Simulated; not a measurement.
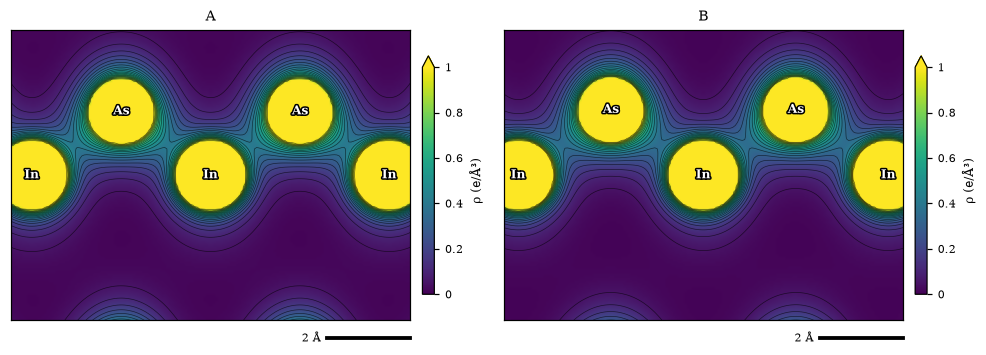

InAs. The valence pseudo-density of two cells that differ in size and shape, on the (11̄0) plane of each (indices in the axes of the calculation cell), at one length scale and on one colour scale; one has 28.5 and the other 31.1 Å³ an atom.

Computed with an electronic-structure code, DFT, HSE06, plane waves, PAW.

Which is the denser cell? Describe the effect of the change.

Answer. Panel A is the smaller cell, by 8 % in volume. From the larger cell to the smaller, the shortest In–As contact goes from 2.72 to 2.64 Å, and the density at its midpoint from 0.36 to 0.41 e/Å³; the pressure goes from −4.1 to 0.0 GPa.

Run times: of two timed runs behind this (HSE06 single point), the shorter took 2 min of wall time and the longer 3.7 min, on 4 threads of Intel Xeon at 2.5 GHz (Skylake/Cascade Lake). Shared hosts; development build.
